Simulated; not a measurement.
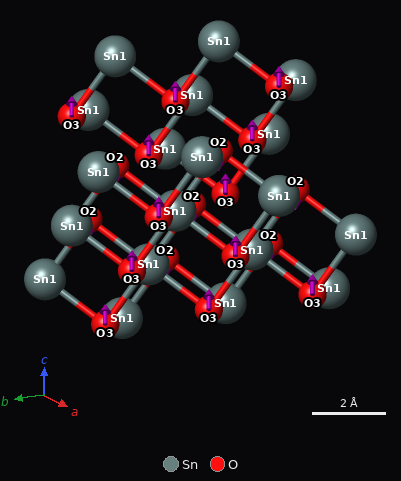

This is a relaxation of crystalline SnO2 (built on the PbI2-166 type type). The starting structure is drawn; purple arrows show the displacements (the part carried along by the change of the cell is left out), 5 times their true length.

Style: ball-and-stick. Shown: the atoms within 5.0 Å of the atom that moves most (axes of the conventional cell (3 times the calculation's cell)), from a free direction. Lengths and directions refer to the drawn axes.

Level of theory: DFT, PBEsol, plane waves, PAW. Set-up: plane-wave cutoff 420 eV; k-point mesh 8 × 8 × 8; occupations fermi dirac; smearing width 0.03 eV; no spin polarisation; cell and atoms relaxed; force threshold 0.01 eV/Å; at most 120 steps.

### Which element moves most?

Oxygen: up to 0.13 Å, against 0.00 Å for tin.

### Describe the change and its energy.

The largest moves relative to the cell, 0.13 Å, are those of O2 and O3. O2 goes along −c. Sn stays in place. Cell: a = b 2.980 → 3.211 Å (+7.7 %), c 14.200 → 13.271 Å (−6.5 %). Volume +8.5 %. Bond angles that change, for instance: O2–Sn1–O3 89.6° → 80.4°, O2–Sn1–O2 90.4° → 99.6°, Sn1–O3–Sn1 90.4° → 99.6°. The space group stays R-3m (No. 166). The energy falls by 232 meV per atom in 8 accepted moves (11 points after the start). The largest force component goes from 1.7 to 0.0015 eV/Å. The pressure goes from 11.15 to −0.01 GPa. The SCF was repeated 3 times at an unchanged geometry on a basis and grid sized afresh for the cell, which shifted the energy by 14.2 meV per atom at most. The run took 18 s on 2 threads of Intel(R) Xeon(R) Processor @ 2.70GHz (shared host), peak memory 0.38 GiB.
